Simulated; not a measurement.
**NiSi3: single-point calculation (part 2 of 2)**

NiSi3 (Fm-3m, 4 atoms in the cell); DFT r2SCAN, scalar-relativistic, plane waves, PAW, spin-polarised; cutoff 500 eV, 12×12×12 k-mesh, Gaussian smearing of 0.1 eV, collinear spins. The structure was built on a prototype by a generator; it need not be a known phase. It belongs to a series of runs on one base structure; here: large parallel starting moments.

Geometry of the input (Å; fractional positions):
```
0.0000  2.9546  2.9546
2.9546  0.0000  2.9546
2.9546  2.9546  0.0000
Si 0.2500  0.2500  0.2500
Si 0.7500  0.7500  0.7500
Si 0.5000  0.5000  0.5000
Ni 0.0000  0.0000  0.0000
```

### The program's output, continued
```
SCF iter   1: F=-7754.716499 eV  HF=-7760.349796 eV  |F-HF|=5.63e0  |Δ(HF+E_count)|=         —  Δρ=1.81e-1 (↑5.53e-2 ↓1.81e-1)  dr2=7.94e0  dr2_τ=7.64e-2  dr2_m=6.41e0  M=0.527 μB ∫|m|=0.679 μB  β_m=0.30  ethr=3.10e-3  ⟨swp⟩=5.6  Hψ=14712  notcnv=0
preconditioner: auto → Kerker (q_TF=auto, 2.493 Å⁻¹)  [metal: Δε(μ)=0.016 eV  Ē_g=9.139 eV  σ=0.100 eV  W_gap=0.09  n_scr=14 (ndim 8)  ℏωp=24.2 eV  f_vac=0.000  D(μ)=1.59/eV (n_scr^D=14)]
spin=Collinear: Kerker preconditioning applied to the charge; magnetization (m = ρ↑ − ρ↓) channel mixes plain (no charge-response kernel on spin).
SCF iter   2: F=-7758.953377 eV  HF=-7760.371881 eV  |F-HF|=1.42e0  |Δ(HF+E_count)|=   2.21e-2  Δρ=8.10e-2 (↑8.10e-2 ↓2.04e-2)  dr2=1.51e0  dr2_τ=1.12e-2  dr2_m=1.02e0  M=1.053 μB ∫|m|=1.243 μB  β_m=0.30  ethr=3.10e-3  ⟨swp⟩=2.9  Hψ=7967  notcnv=0  defer=152  κ⁻¹=1.0e0(r=1)
SCF iter   3: F=-7759.753742 eV  HF=-7760.446055 eV  |F-HF|=6.92e-1  |Δ(HF+E_count)|=   7.42e-2  Δρ=8.48e-2 (↑4.23e-2 ↓8.48e-2)  dr2=1.32e0  dr2_τ=1.18e-2  dr2_m=1.86e0  M=0.621 μB ∫|m|=0.825 μB  β_m=0.30  ethr=3.10e-3  ⟨swp⟩=2.1  Hψ=6381  notcnv=0  defer=143  κ⁻¹=6.1e-4(r=2)
SCF iter   4: F=-7755.332217 eV  HF=-7760.787686 eV  |F-HF|=5.46e0  |Δ(HF+E_count)|=   3.42e-1  Δρ=7.16e-2 (↑7.16e-2 ↓5.39e-2)  dr2=6.39e0  dr2_τ=1.13e-2  dr2_m=4.24e-2  M=1.134 μB ∫|m|=1.355 μB  β_m=0.30  ethr=3.10e-3  ⟨swp⟩=3.0  Hψ=5723  notcnv=0  defer=143  κ⁻¹=4.8e-5(r=3)
SCF iter   5: F=-7760.183476 eV  HF=-7760.485864 eV  |F-HF|=3.02e-1  |Δ(HF+E_count)|=   3.02e-1  Δρ=4.61e-2 (↑4.61e-2 ↓1.14e-2)  dr2=5.05e-1  dr2_τ=5.37e-3  dr2_m=3.81e-1  M=0.799 μB ∫|m|=1.058 μB  β_m=0.30  ethr=3.10e-3  ⟨swp⟩=2.1  Hψ=5450  notcnv=0  defer=139  κ⁻¹=1.1e-5(r=4)
SCF iter   6: F=-7760.421661 eV  HF=-7760.523922 eV  |F-HF|=1.02e-1  |Δ(HF+E_count)|=   3.81e-2  Δρ=3.85e-2 (↑3.85e-2 ↓1.52e-2)  dr2=2.24e-1  dr2_τ=2.11e-3  dr2_m=3.39e-1  M=0.714 μB ∫|m|=0.964 μB  β_m=0.30  ethr=1.68e-3  ⟨swp⟩=1.5  Hψ=3800  notcnv=0  defer=137  κ⁻¹=5.9e-7(r=5)
SCF iter   7: F=-7760.561405 eV  HF=-7760.552122 eV  |F-HF|=9.28e-3  |Δ(HF+E_count)|=   2.82e-2  Δρ=3.07e-2 (↑3.07e-2 ↓1.92e-2)  dr2=5.11e-2  dr2_τ=1.45e-3  dr2_m=2.94e-1  M=0.644 μB ∫|m|=0.883 μB  β_m=0.30  ethr=7.48e-4  ⟨swp⟩=1.5  Hψ=3765  notcnv=0  defer=137  κ⁻¹=1.6e-7(r=6)
SCF iter   8: F=-7760.598819 eV  HF=-7760.577314 eV  |F-HF|=2.15e-2  |Δ(HF+E_count)|=   2.52e-2  Δρ=2.51e-2 (↑2.51e-2 ↓1.90e-2)  dr2=1.54e-2  dr2_τ=1.01e-3  dr2_m=2.31e-1  M=0.592 μB ∫|m|=0.820 μB  β_m=0.30  ethr=1.70e-4  ⟨swp⟩=1.4  Hψ=3720  notcnv=0  defer=137  κ⁻¹=4.0e-8(r=7)
SCF iter   9: F=-7760.622975 eV  HF=-7760.595980 eV  |F-HF|=2.70e-2  |Δ(HF+E_count)|=   1.87e-2  Δρ=2.11e-2 (↑1.98e-2 ↓2.11e-2)  dr2=8.69e-4  dr2_τ=8.26e-4  dr2_m=1.97e-1  M=0.531 μB ∫|m|=0.747 μB  β_m=0.30  ethr=5.14e-5  ⟨swp⟩=1.3  Hψ=3966  notcnv=0  defer=137  κ⁻¹=3.7e-9(r=8)
SCF iter  10: F=-7760.629026 eV  HF=-7760.611574 eV  |F-HF|=1.75e-2  |Δ(HF+E_count)|=   1.56e-2  Δρ=1.96e-2 (↑1.66e-2 ↓1.96e-2)  dr2=4.17e-3  dr2_τ=6.22e-4  dr2_m=1.55e-1  M=0.485 μB ∫|m|=0.689 μB  β_m=0.30  ethr=2.90e-6  ⟨swp⟩=2.6  Hψ=5755  notcnv=0  defer=137  κ⁻¹=9.2e-9(r=8)
SCF iter  11: F=-7760.628913 eV  HF=-7760.624058 eV  |F-HF|=4.85e-3  |Δ(HF+E_count)|=   1.25e-2  Δρ=1.88e-2 (↑1.35e-2 ↓1.88e-2)  dr2=1.33e-2  dr2_τ=5.02e-4  dr2_m=1.23e-1  M=0.443 μB ∫|m|=0.635 μB  β_m=0.30  ethr=2.90e-6  ⟨swp⟩=2.4  Hψ=5106  notcnv=0  defer=137  κ⁻¹=3.8e-9(r=8)
SCF iter  12: F=-7760.638255 eV  HF=-7760.632700 eV  |F-HF|=5.55e-3  |Δ(HF+E_count)|=   8.64e-3  Δρ=1.59e-2 (↑1.19e-2 ↓1.59e-2)  dr2=7.84e-3  dr2_τ=3.68e-4  dr2_m=9.15e-2  M=0.411 μB ∫|m|=0.591 μB  β_m=0.30  ethr=2.90e-6  ⟨swp⟩=2.5  Hψ=5206  notcnv=0  defer=137  κ⁻¹=2.9e-9(r=8)
SCF iter  13: F=-7760.638045 eV  HF=-7760.640049 eV  |F-HF|=2.00e-3  |Δ(HF+E_count)|=   7.35e-3  Δρ=1.50e-2 (↑9.71e-3 ↓1.50e-2)  dr2=1.34e-2  dr2_τ=3.00e-4  dr2_m=7.21e-2  M=0.380 μB ∫|m|=0.548 μB  β_m=1.03  ethr=2.90e-6  ⟨swp⟩=2.1  Hψ=4554  notcnv=0  defer=137
Mixer restart at iter 13: flushing history
spin-set hold released at iteration 13 (site moments contracting): the magnetisation degrees of freedom join the quasi-Newton model from the next iteration; the mixer history was flushed
SCF iter  14: F=-7760.646424 eV  HF=-7760.607965 eV  |F-HF|=3.85e-2  |Δ(HF+E_count)|=   3.21e-2  Δρ=3.47e-3 (↑3.47e-3 ↓5.86e-4)  dr2=4.18e-3  dr2_τ=4.07e-5  dr2_m=1.08e-3  M=0.358 μB ∫|m|=0.510 μB  β_m=1.20  ethr=2.90e-6  ⟨swp⟩=3.0  Hψ=6745  notcnv=0  defer=137  κ⁻¹=1.0e0(r=1)
SCF iter  15: F=-7760.648394 eV  HF=-7760.621257 eV  |F-HF|=2.71e-2  |Δ(HF+E_count)|=   1.33e-2  Δρ=4.20e-3 (↑5.64e-4 ↓4.20e-3)  dr2=6.95e-3  dr2_τ=1.38e-5  dr2_m=2.51e-3  M=0.327 μB ∫|m|=0.462 μB  β_m=1.20  ethr=2.90e-6  ⟨swp⟩=2.1  Hψ=6406  notcnv=0  defer=136  κ⁻¹=9.9e-2(r=2)
SCF iter  16: F=-7760.655616 eV  HF=-7760.629379 eV  |F-HF|=2.62e-2  |Δ(HF+E_count)|=   8.12e-3  Δρ=2.47e-3 (↑1.59e-3 ↓2.47e-3)  dr2=8.09e-4  dr2_τ=4.06e-6  dr2_m=1.91e-3  M=0.309 μB ∫|m|=0.432 μB  β_m=1.20  ethr=2.90e-6  ⟨swp⟩=2.4  Hψ=5341  notcnv=0  defer=136  κ⁻¹=2.1e-4(r=3)
SCF iter  17: F=-7760.660752 eV  HF=-7760.644935 eV  |F-HF|=1.58e-2  |Δ(HF+E_count)|=   1.56e-2  Δρ=1.65e-3 (↑1.40e-3 ↓1.65e-3)  dr2=1.73e-4  dr2_τ=2.00e-6  dr2_m=1.08e-3  M=0.256 μB ∫|m|=0.350 μB  β_m=1.20  ethr=2.70e-6  ⟨swp⟩=2.0  Hψ=5664  notcnv=0  defer=136  κ⁻¹=9.8e-5(r=4)
SCF iter  18: F=-7760.666529 eV  HF=-7760.664374 eV  |F-HF|=2.15e-3  |Δ(HF+E_count)|=   1.94e-2  Δρ=1.44e-3 (↑1.44e-3 ↓3.71e-4)  dr2=5.23e-4  dr2_τ=2.04e-6  dr2_m=3.76e-4  M=0.133 μB ∫|m|=0.174 μB  β_m=1.20  ethr=5.77e-7  ⟨swp⟩=3.3  Hψ=7995  notcnv=0  defer=138  κ⁻¹=1.1e-5(r=5)
SCF iter  19: F=-7760.666699 eV  HF=-7760.663677 eV  |F-HF|=3.02e-3  |Δ(HF+E_count)|=   6.98e-4  Δρ=1.02e-3 (↑1.02e-3 ↓4.37e-4)  dr2=1.47e-4  dr2_τ=8.09e-7  dr2_m=2.49e-4  M=0.135 μB ∫|m|=0.177 μB  β_m=1.20  ethr=5.77e-7  ⟨swp⟩=2.0  Hψ=4481  notcnv=0  defer=139  κ⁻¹=4.2e-6(r=6)
SCF iter  20: F=-7760.667505 eV  HF=-7760.665832 eV  |F-HF|=1.67e-3  |Δ(HF+E_count)|=   2.15e-3  Δρ=6.92e-4 (↑6.92e-4 ↓4.22e-4)  dr2=3.48e-5  dr2_τ=3.40e-7  dr2_m=1.46e-4  M=0.103 μB ∫|m|=0.136 μB  β_m=1.20  ethr=4.92e-7  ⟨swp⟩=2.0  Hψ=5637  notcnv=0  defer=139  κ⁻¹=1.0e-6(r=7)
SCF iter  21: F=-7760.668149 eV  HF=-7760.667570 eV  |F-HF|=5.80e-4  |Δ(HF+E_count)|=   1.74e-3  Δρ=3.99e-4 (↑3.16e-4 ↓3.99e-4)  dr2=2.08e-6  dr2_τ=1.42e-7  dr2_m=6.05e-5  M=0.065 μB ∫|m|=0.085 μB  β_m=1.20  ethr=1.16e-7  ⟨swp⟩=3.0  Hψ=5547  notcnv=0  defer=139  κ⁻¹=4.4e-7(r=8)
SCF iter  22: F=-7760.668359 eV  HF=-7760.668126 eV  |F-HF|=2.33e-4  |Δ(HF+E_count)|=   5.56e-4  Δρ=2.99e-4 (↑2.93e-4 ↓2.99e-4)  dr2=2.18e-7  dr2_τ=1.21e-7  dr2_m=4.13e-5  M=0.046 μB ∫|m|=0.059 μB  β_m=1.20  ethr=6.94e-9  ⟨swp⟩=3.3  Hψ=6926  notcnv=0  defer=138  κ⁻¹=4.6e-7(r=8)
SCF iter  23: F=-7760.668428 eV  HF=-7760.668306 eV  |F-HF|=1.21e-4  |Δ(HF+E_count)|=   1.80e-4  Δρ=3.00e-4 (↑3.00e-4 ↓2.35e-4)  dr2=3.18e-6  dr2_τ=1.18e-7  dr2_m=3.38e-5  M=0.036 μB ∫|m|=0.047 μB  β_m=1.20  ethr=3.33e-10  ⟨swp⟩=10.3  Hψ=17984  notcnv=0  κ⁻¹=1.0e-7(r=8)
SCF iter  24: F=-7760.668512 eV  HF=-7760.668447 eV  |F-HF|=6.53e-5  |Δ(HF+E_count)|=   1.41e-4  Δρ=9.32e-5 (↑1.07e-5 ↓9.32e-5)  dr2=5.29e-6  dr2_τ=1.89e-8  dr2_m=9.54e-7  M=0.017 μB ∫|m|=0.023 μB  β_m=1.20  ethr=7.27e-10  ⟨swp⟩=4.1  Hψ=7689  notcnv=0  κ⁻¹=2.0e-7(r=8)
SCF iter  25: F=-7760.668535 eV  HF=-7760.668525 eV  |F-HF|=1.01e-5  |Δ(HF+E_count)|=   7.76e-5  Δρ=1.31e-4 (↑1.31e-4 ↓1.73e-5)  dr2=6.06e-6  dr2_τ=1.34e-8  dr2_m=2.37e-6  M=0.010 μB ∫|m|=0.014 μB  β_m=1.20  ethr=7.27e-10  ⟨swp⟩=3.1  Hψ=7250  notcnv=0  κ⁻¹=1.3e-7(r=8)
SCF iter  26: F=-7760.668541 eV  HF=-7760.668543 eV  |F-HF|=1.58e-6  |Δ(HF+E_count)|=   1.80e-5  Δρ=1.07e-4 (↑1.07e-4 ↓1.58e-5)  dr2=5.28e-6  dr2_τ=1.30e-8  dr2_m=1.39e-6  M=0.006 μB ∫|m|=0.008 μB  β_m=1.20  ethr=7.27e-10  ⟨swp⟩=3.3  Hψ=6170  notcnv=0  κ⁻¹=7.5e-7(r=8)
SCF iter  27: F=-7760.668548 eV  HF=-7760.668548 eV  |F-HF|=2.61e-8  |Δ(HF+E_count)|=   5.74e-6  Δρ=1.48e-5 (↑1.48e-5 ↓2.39e-6)  dr2=1.16e-7  dr2_τ=2.12e-10  dr2_m=2.07e-8  M=0.001 μB ∫|m|=0.001 μB  β_m=1.20  ethr=7.27e-10  ⟨swp⟩=3.3  Hψ=6314  notcnv=0  κ⁻¹=1.1e-6(r=8)
iter 28 did not close the SCF: its close was put off for a magnetic moment that had not settled (scf_convergence_deferred on its scf_iter line)
SCF iter  28: F=-7760.668549 eV  HF=-7760.668549 eV  |F-HF|=6.74e-9  |Δ(HF+E_count)|=   2.08e-7  Δρ=3.44e-6 (↑3.44e-6 ↓1.55e-6)  dr2=8.75e-9  dr2_τ=1.77e-11  dr2_m=7.10e-10  M=-0.000 μB ∫|m|=0.000 μB  β_m=1.20  ethr=3.33e-10  ⟨swp⟩=6.2  Hψ=12939  notcnv=0  κ⁻¹=7.5e-7(r=8)
iter 29 did not close the SCF: its close was put off for a magnetic moment that had not settled (scf_convergence_deferred on its scf_iter line)
SCF iter  29: F=-7760.668549 eV  HF=-7760.668549 eV  |F-HF|=6.83e-10  |Δ(HF+E_count)|=   1.34e-8  Δρ=2.12e-6 (↑8.65e-7 ↓2.12e-6)  dr2=3.91e-9  dr2_τ=6.60e-12  dr2_m=1.95e-10  M=-0.000 μB ∫|m|=0.000 μB  β_m=1.20  ethr=2.92e-11  ⟨swp⟩=1.5  Hψ=8810  notcnv=0  κ⁻¹=1.3e-6(r=8)
iter 30 did not close the SCF: its close was put off for a magnetic moment that had not settled (scf_convergence_deferred on its scf_iter line)
SCF iter  30: F=-7760.668549 eV  HF=-7760.668549 eV  |F-HF|=3.64e-9  |Δ(HF+E_count)|=  8.44e-10  Δρ=9.41e-7 (↑2.56e-7 ↓9.41e-7)  dr2=2.55e-10  dr2_τ=8.30e-13  dr2_m=1.44e-10  M=0.000 μB ∫|m|=0.000 μB  β_m=1.20  ethr=1.30e-11  ⟨swp⟩=2.0  Hψ=9941  notcnv=0  κ⁻¹=9.1e-8(r=8)
SCF iter  31: F=-7760.668549 eV  HF=-7760.668549 eV  |F-HF|=5.46e-12  |Δ(HF+E_count)|=   4.94e-9  Δρ=3.97e-7 (↑1.13e-7 ↓3.97e-7)  dr2=6.98e-11  dr2_τ=2.40e-13  dr2_m=1.86e-11  M=-0.000 μB ∫|m|=0.000 μB  ethr=1.00e-12  ⟨swp⟩=1.2  Hψ=9901  notcnv=0
WARN: the starting moments were not kept: the SCF closed with an absolute magnetisation of 6.2e-5 μB, where they sum to 2.5 μB in size (1 site). That is at most 0.1 of that sum. Measured as dr2_m measures the in/out step, that magnetisation stands 4.6e-9 eV from none, at or under the dr2_threshold of 1.0e-7 eV: it is no larger than a step whose dr2_m would equal this threshold. The system may hold no moment; this SCF shows only that its start led to no more than that. To try another start: raise the starting moments (crystal.atoms[].spin, magnetization.per_species, magnetization.initial_magnetization, or on a non-collinear deck that types none of these the spinor_matrix: blocks that start its atoms; where the total moment is fixed, keep their sum and leave initial_magnetization as it is; typed ones take the place of any that the run laid by itself, positive ones on a crystal's lanthanoids without a Hubbard term where scf.initial_density.shell_occupations: [] is typed) or, if the notice of its spin-set hold's release reads "site moments contracting" or "site moments show no strong build", lengthen the hold (scf.mixing.spin_hold: { on: { confirm: 4 } }). Each may lead to a state that holds a moment. A second SCF, from the converged charge density, with the starting moments and any scf.initial_density.shell_occupations laid on it anew, would have followed, and was not run: the deck does not ask for one (magnetization.retry_lost_moments is false, the default). To let it run, set magnetization.retry_lost_moments: true and run the deck again, where that key's refused combinations let it; where memory then withholds it, that run's warning says so.
SCF 1 converged in 31 iterations: F = -7760.668549 eV  dr2 = 6.98e-11
  greatest PAW one-centre occupation: 1.001 electrons in one spin orbital (limit 2), on the Ni atom at site 3 (counted from 0), in its partial waves of l = 1
```

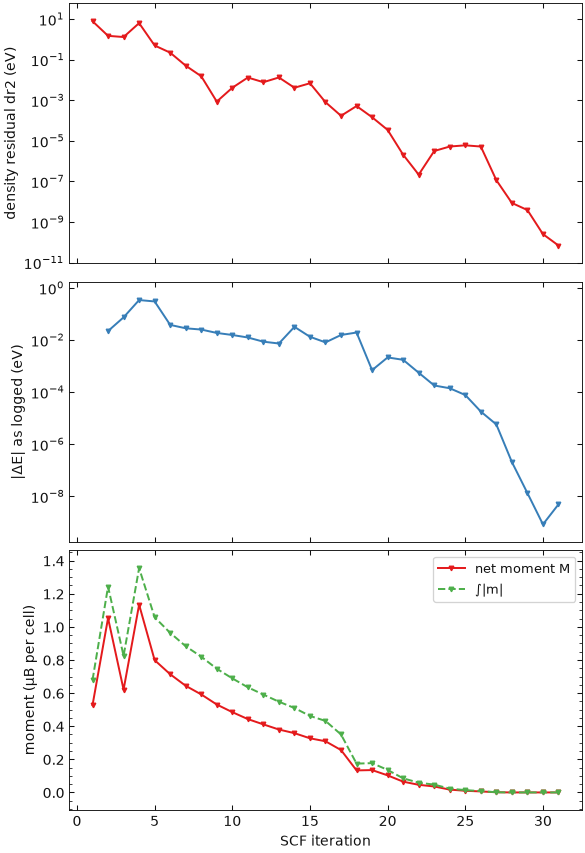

**Figure 1.** Convergence of the self-consistent field: density residual dr2, size of the energy change and magnetic moment against the SCF iteration. The residual falls unevenly and jumps up by a factor of two or more 5 times on the way down. The net moment goes from 0.5 to 0.0 μB per cell, with excursions between 0.0 and 1.1 on the way, and ∫|m| falls to zero.

```
this state was not tested for a lower state beside it, because the mixer in use, unlike msr1, does not test its closes by its own steps (another_mixer; see scf.mixing.algorithm and scf.lower_state_search)
SCF converged after 31 iterations
Magnetization: -0.0000 μB (15.0000 up, 15.0000 down)
Absolute magnetization: 0.0001 μB (∫|ρ↑−ρ↓|, with the PAW one-centre terms)
Spin contamination: 0.0000 ħ² per cell (⟨S²⟩ above its minimum at these occupations)
Per-site moments (μB) at R_I (Å): [(-2.679534395928665e-6, 1.055498078203633), (-2.6795343959326424e-6, 1.0554980782036325), (-5.006179905164068e-6, 1.0554980782036325), (-3.745564065144179e-5, 1.0554980782036327)]
Free energy (F): -7760.668549 eV
Harris-Foulkes:  -7760.668549 eV  (|F-HF|=5.46e-12)
Internal energy: -7760.654071 eV  (E = F + TS)
E sigma→0 (E₀):  -7760.661310 eV
Entropy (-TS):   -0.014477 eV (-3.619 meV/atom)
Fermi energy:    13.171091 eV
--- Per-component energies (eV) ---
  E_band       = -320.886285
  E_kinetic    = 410.261743
  E_local      = -4964.642724  (includes V_loc(G=0)·N_el)
  E_nonlocal   = 718.230728
  E_hartree    = 2173.605181
  E_xc         = -236.047589
  E_vxc        = -272.065875  (∫ρ·V_xc dr)
  E_paw        = -3205.860880  (= ΣΔE_a)
  E_vpaw       = -575.538447  (= ΣTr[D̂ρ^β])
  E_aug_tail   = 0.000267  (compensation charges beyond the density's cutoff)
  E_vtau       = 15.656900  (kinetic-family band-sum trace: ∫τ·v_τ [+ j·A + Jᵃ·Aᵃ] dr)
  E_ewald      = -2655.671429
  E_core_change = -0.529368  (= ΣΔE_core)
  E_smearing   = -0.014477  (= −TS)
  E_closure    = -0.000000  (closes the sum)
  Σ components = -7760.668549   (vs F -7760.668549, Δ=0.00e0)
--- Forces (eV/Å), atoms counted from 1 ---
  atom   1  Si     0.00000000     0.00000000     0.00000000
  atom   2  Si     0.00000000     0.00000000     0.00000000
  atom   3  Si     0.00000000    -0.00000000     0.00000000
  atom   4  Ni    -0.00000000     0.00000000     0.00000000
  max |Σ_I F_I| component: 6.01e-17 eV/Å
--- Stress (GPa, compression-positive) ---
       -1.115997      -0.000000       0.000000
       -0.000000      -1.115997      -0.000000
       -0.000000      -0.000000      -1.115997
  P = ⅓ Tr σ = -1.1160 GPa (-11.160 kbar)
--- Band table (eV; the first three rows and the last of 144) ---
  k-point 0 ↑: bands = ["-93.9579", "-52.8972", "-52.8972", "-52.8972", "-2.0715", "8.4218", "8.4218", "8.4218", "10.3933", "10.4088", "10.4088", "10.7489", "10.7489", "10.7489", "12.9953", "13.5115", "13.5115", "13.5115", "15.1499", "15.1499", "15.1499"]
  k-point 1 ↑: bands = ["-93.9579", "-52.8972", "-52.8972", "-52.8972", "-1.9805", "7.7394", "8.3933", "8.3933", "10.1201", "10.1201", "10.3025", "10.8668", "11.1185", "11.1185", "13.1322", "13.4589", "13.4589", "13.9093", "14.9116", "14.9116", "15.3804"]
  k-point 2 ↑: bands = ["-93.9579", "-52.8973", "-52.8972", "-52.8972", "-1.7087", "6.4260", "8.3015", "8.3015", "9.7608", "9.8718", "9.8718", "11.4249", "11.5660", "11.5660", "12.8312", "13.1514", "13.1514", "14.8334", "14.8334", "14.9823", "16.3149"]
  k-point 71 ↓: bands = ["-93.9579", "-52.8975", "-52.8975", "-52.8974", "2.5540", "2.9907", "2.9907", "5.0827", "9.7575", "9.7575", "10.5442", "10.6430", "11.1570", "13.1819", "13.1819", "13.2609", "14.1368", "17.6076", "19.7321", "19.7321", "19.8553"]
--- Löwdin populations: 4 sites ---
  site symbol       q [e]    m [muB]
     0     Si      4.0165    -0.0000
     1     Si      4.0165    -0.0000
     2     Si      3.9987    -0.0000
     3     Ni     17.4540    -0.0000
  spilling = 0.017141 (of n_electrons = 30.000000)
```

### File populations.tsv
```
# site	symbol	l	j	q_up	q_dn
# orbitals = lowdin
# n_electrons = 30.000000
# spilling = 0.017141
0	Si	0_3S	-	0.711370	0.711372
0	Si	1_3P	-	1.296889	1.296891
1	Si	0_3S	-	0.711370	0.711372
1	Si	1_3P	-	1.296889	1.296891
2	Si	0_3S	-	0.688801	0.688801
2	Si	1_3P	-	1.310562	1.310569
3	Ni	0_3S	-	0.995370	0.995370
3	Ni	0_4S	-	0.275835	0.275835
3	Ni	1_3P	-	2.997691	2.997691
3	Ni	2_3D	-	4.458077	4.458111
```

### Key numbers

| quantity | value |
| --- | --- |
| outcome | converged |
| space group (tolerance 0.01 Å) | Fm-3m (225) |
| electrons treated | 30 |
| free energy | −7760.6685 eV |
| Fermi energy | 13.171 eV |
| gap on the k-point mesh | none (metallic) |
| net moment of the cell | 0.00 μB |
| integrated absolute moment | 0.00 μB |
| pressure | −1.12 GPa |
| largest force (length of the vector) | under 0.001 eV/Å |
| wall time | 64 s |
| peak memory | 0.58 GiB |

The electronic state found may not be the lowest one. Warnings of the run: starting moments were lost or changed; no lower state was ruled out.

Hardware: one thread of Arm Neoverse V2. The host was shared with other jobs. The program was a development build.
